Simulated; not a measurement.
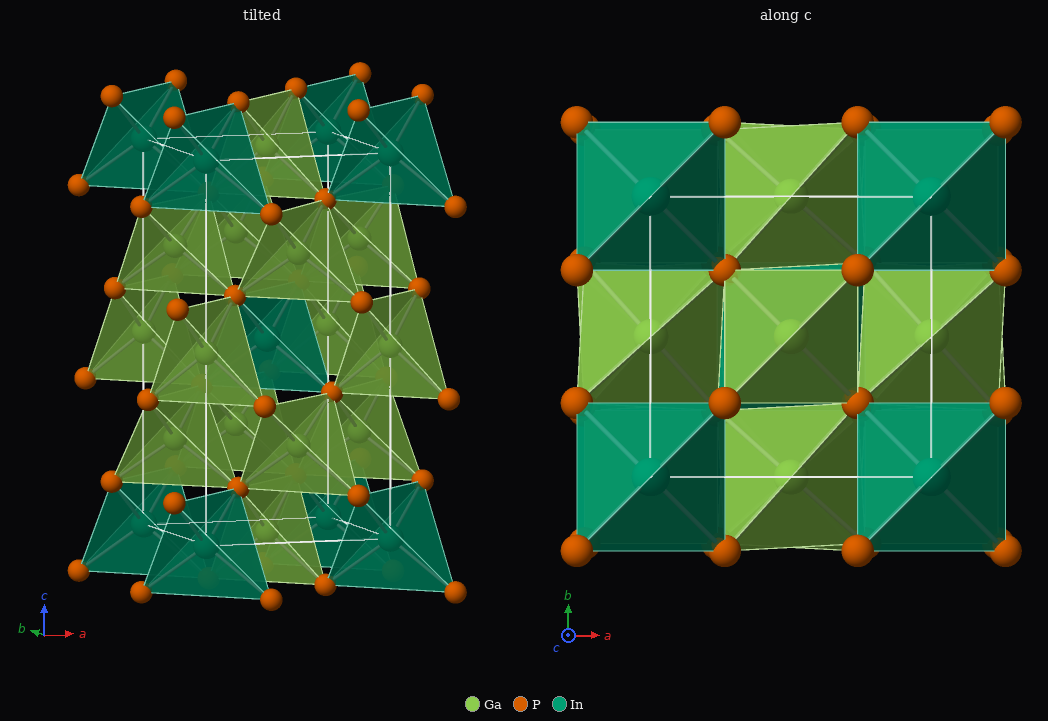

We look at a polyhedral model of the crystal slightly off an axis and along the c axis. Thin lines show the conventional unit cell, with boundary atoms drawn in all their periodic places. Some neighbours outside the box are added.

InGa₃P₄, space group I-42m (No. 121), a = 5.567 Å, b = 5.567 Å, c = 11.111 Å, α = 90.00°, β = 90.00°, γ = 90.00°. The initial geometry was a structure type filled with these elements by a generator (whether the compound takes this form wasn't checked). Earlier steps of the study, as a rule a relaxation of our own, may have changed the cell and positions, so they can lie some per cent off the listed ones. It was run through an electronic-structure code as a DFT input.

This one geometry was computed with an electronic-structure code (DFT, plane waves, PAW) at five levels of theory: HSE06, r2SCAN, PBE, PBE0 and PBE with spin-orbit coupling. It was relaxed beforehand with r2SCAN.

Which level gives the highest pressure at this volume, and what does that say about its equilibrium volume?

Answer. Highest: PBE (2.2 GPa) and PBE with spin-orbit coupling (2.2 GPa), which points to the largest equilibrium volume. Lowest, with the smallest volume: HSE06 (0.4 GPa), r2SCAN (0.0 GPa) and PBE0 (0.1 GPa). Levels within 0.5 GPa of each other can't be told apart.

How does the band gap change with the level of theory?

Answer. PBE with spin-orbit coupling: a gap of 1.32 eV, direct; PBE: a gap of 1.35 eV, direct; r2SCAN: a gap of 1.78 eV, indirect; HSE06: a gap of 2.22 eV, direct; PBE0: a gap of 2.85 eV, direct.

Collect the results in a table.

Answer.
| level | cutoff (eV) | k-mesh of the run's cell | gap (eV) | pressure (GPa) |
| --- | --- | --- | --- | --- |
| HSE06 | 420 | 4×4×4 | 2.22 | 0.4 |
| r2SCAN | 500 | 6×6×6 | 1.78 | 0.0 |
| PBE | 420 | 6×6×6 | 1.35 | 2.2 |
| PBE0 | 420 | 4×4×4 | 2.85 | 0.1 |
| PBE with spin-orbit coupling | 420 | 6×6×6 | 1.32 | 2.2 |

Gaps are taken on the k-mesh or band path of each run.

Run times: 5 timed runs behind this (inputs of 8 atoms) took 5.1 to 83 s of wall time each (median 20 s), on 4 threads of AMD EPYC 9R45 (Zen 5). Of these: PBE band structure, 5.1 s; r2SCAN single point, 5.8 s; PBE0 single point, 81 s; HSE06 single point, 83 s. Launch command: `dft run input.yaml --threads 4 --pin off --max-ram 6451MiB --backend cpu --events-out ev --progress --plain --runs-dir out`. The times give a sense of scale, and aren't a controlled comparison. The hosts were shared with other jobs. The program was a development build.
